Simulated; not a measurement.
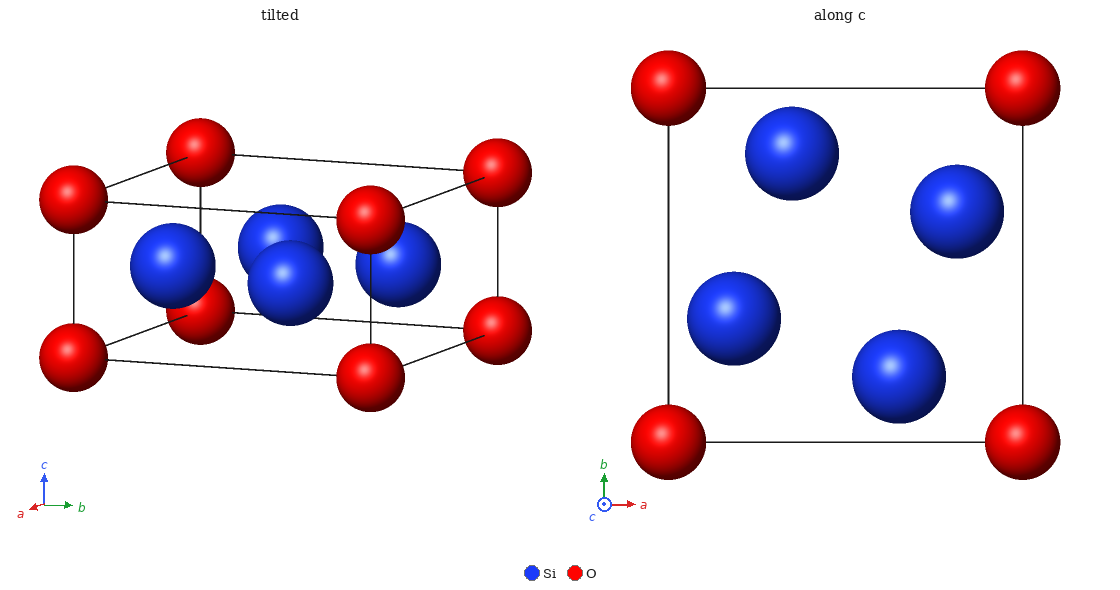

An orthographic spheres-only view of the structure, slightly off an axis and along the c axis. One conventional unit cell is framed, with atoms on its boundary repeated. Cell: a = 5.15 Å, b = 5.15 Å, c = 2.55 Å, α = 90.00°, β = 90.00°, γ = 90.00°.

Starting structure: a random cell made by a generator, so it need not be a real form of the compound. Earlier steps of the study, as a rule a relaxation of our own, may have changed the cell and positions, so they can lie some per cent off the listed ones. It went into a calculation with the program.

**Explain the picture.**

Formula: Si4O. It is primitive tetragonal, space group P4/m (No. 83). Content of the cell: 4 Si, 1 O (Z = 1).

The calculation used DFT PBE, scalar-relativistic, plane waves, PAW, with 420 eV cutoff, the zone sampled with 8×8×14 points, Gaussian smearing of 0.1 eV, no spin polarisation.

**How large a gap does the method give, if there is one?**

No gap: in this calculation bands cross the Fermi level.

**How charged are the atoms, by the Bader scheme?**

Si +0.29 e; O -1.17 e.

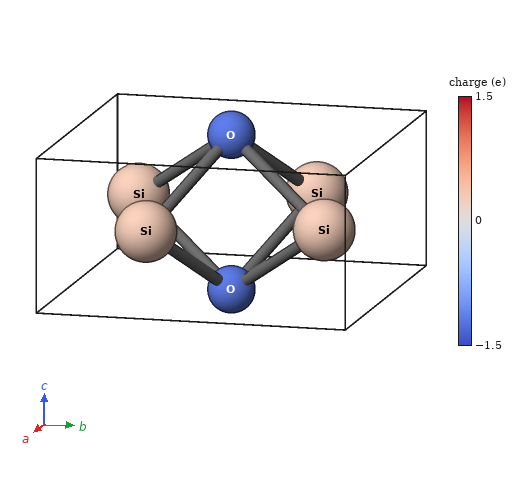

The atoms coloured by those charges. The run's cell of 5 atoms is drawn, so axes and origin can differ from the first picture.

**Is this the optimised geometry for these settings?**

Yes. All forces vanish to within 0.01 eV/Å. The pressure is 0.0 GPa, close to zero.

Time and hardware: the PBE single point behind this (5 atoms in its input) needed 5.2 min on one thread of Intel Xeon at 2.5 GHz (Skylake/Cascade Lake), with a peak memory of 0.51 GiB. Command: `dft run input.yaml --threads 1 --pin off --max-ram 2560MiB --backend cpu --events-out ev --progress --plain --runs-dir out`. The host was shared with other jobs. The program was a development build.
